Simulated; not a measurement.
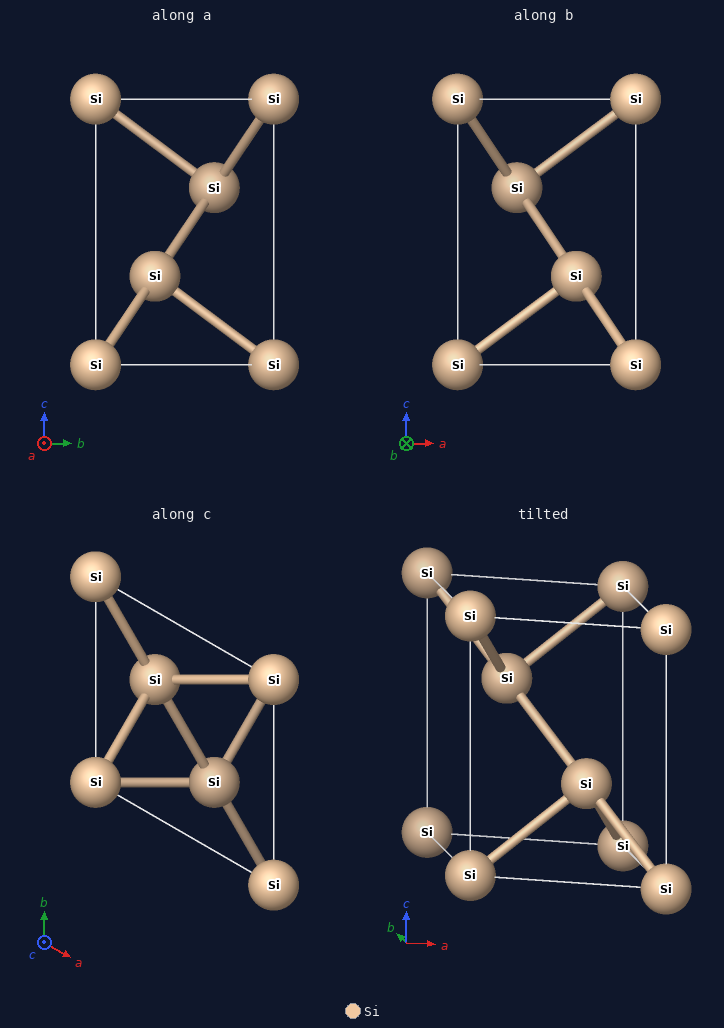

An orthographic ball-and-stick view of the structure, along the a axis, along the b axis, along the c axis and slightly off an axis. The frame is the conventional unit cell; atoms at its boundary are shown with their periodic copies.

Lattice parameters: a = 3.488 Å, b = 3.488 Å, c = 4.507 Å, α = 90.00°, β = 90.00°, γ = 120.00°. Put a along x and b in the xy plane.

**Convert the drawing into a POSCAR file.**

```
Si
1.0
     3.488    0.000    0.000
    -1.744    3.021    0.000
     0.000    0.000    4.507
Si
3
Direct
  0.0000 0.0000 0.0000
  0.6667 0.3333 0.3333
  0.3333 0.6667 0.6667
```

Starting structure: a structure type filled with this element by a generator (whether the element takes this form wasn't checked). Earlier steps of the study may have refined or changed the cell and positions. The program was used for an electronic-structure calculation on it.

The PBEsol single point behind this (8 atoms in its input) took 8.2 s on one thread (processor not recorded). The program was a development build.
